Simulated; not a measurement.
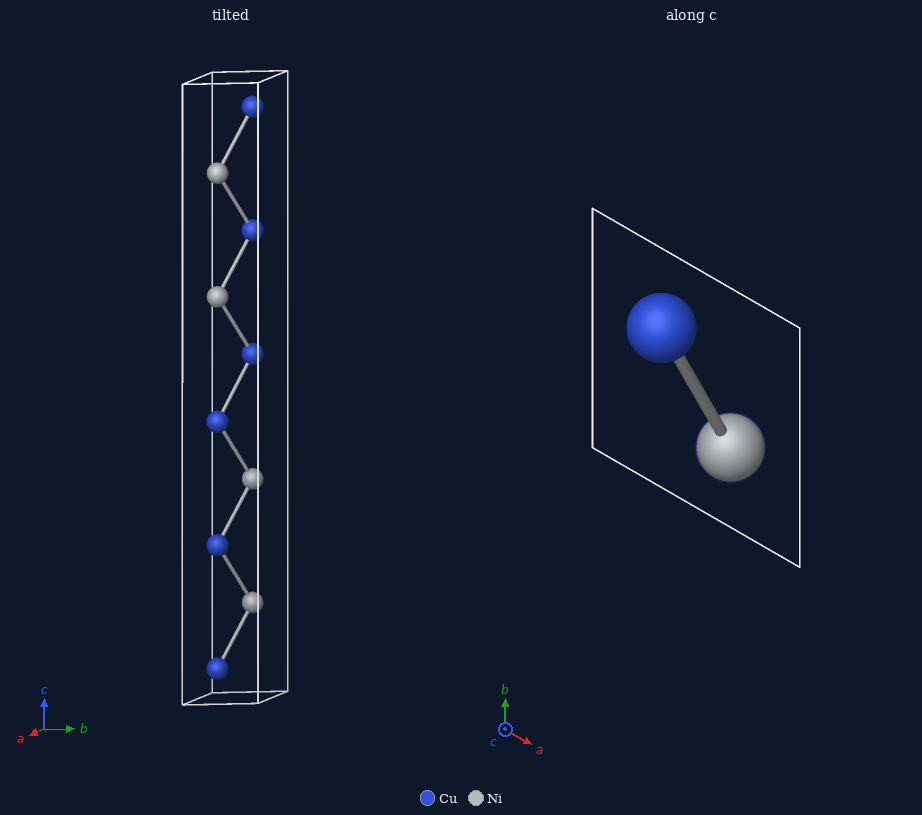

We look at a ball-and-stick model of the crystal slightly off an axis and along the c axis. Lines trace the edges of the conventional unit cell. Cell: a = 2.52 Å, b = 2.52 Å, c = 20.86 Å, α = 90.00°, β = 90.00°, γ = 120.00°.

The initial geometry was a structure type filled with these elements by a generator (whether the compound takes this form wasn't checked). Earlier steps of the study, as a rule a relaxation of our own, may have changed the cell and positions, so they can lie some per cent off the listed ones. It went into a calculation with the program.

Explain the picture.

Answer. This is Cu3Ni2. Its lattice is primitive hexagonal, its space group P6_3/mmc (No. 194). Atoms per cell: 10 (6 Cu, 4 Ni). About every Ni there are six Cu and six Ni in an anticuboctahedral arrangement (about 2.5 Å to Cu, 2.5 Å to Ni). Cu takes two kinds of site: 4f with nine Cu and three Ni in an anticuboctahedral arrangement (about 2.5 to 2.6 Å to Cu, 2.5 Å to Ni); 2d with six Cu and six Ni in an anticuboctahedral arrangement (about 2.5 Å to Cu, 2.5 Å to Ni). The bonds build a three-dimensional framework.

All computed values are from DFT r2SCAN, scalar-relativistic, plane waves, PAW. Settings: 500 eV cutoff, 18×18×2 k-points, Gaussian smearing of 0.1 eV, no spin polarisation (a spin-restricted run, not always the ground state).

Metal or not?

Answer. No gap: in this calculation bands cross the Fermi level.

Give the Bader charge of each element.

Answer. Cu +0.04 e; Ni -0.06 e.

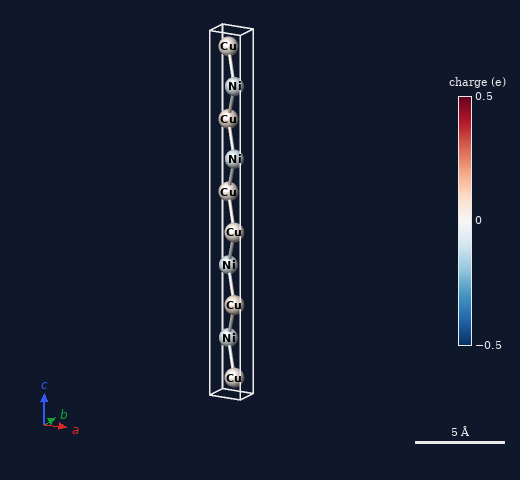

The atoms coloured by those charges. The run's cell of 10 atoms is drawn.

Do the forces and the stress vanish for this geometry?

Answer. No. The largest force is 0.03 eV/Å. The pressure is -7.3 GPa, so the cell would contract.

The r2SCAN single point behind this (10 atoms in its input) took 2.1 min on 4 threads of Arm Neoverse V1, with a peak memory of 1.9 GiB. Command: `dft run input.yaml --threads 4 --pin off --max-ram 8192MiB --backend cpu --events-out ev --progress --plain --runs-dir out`. The host was shared, so the time is rough. The program was a development build.
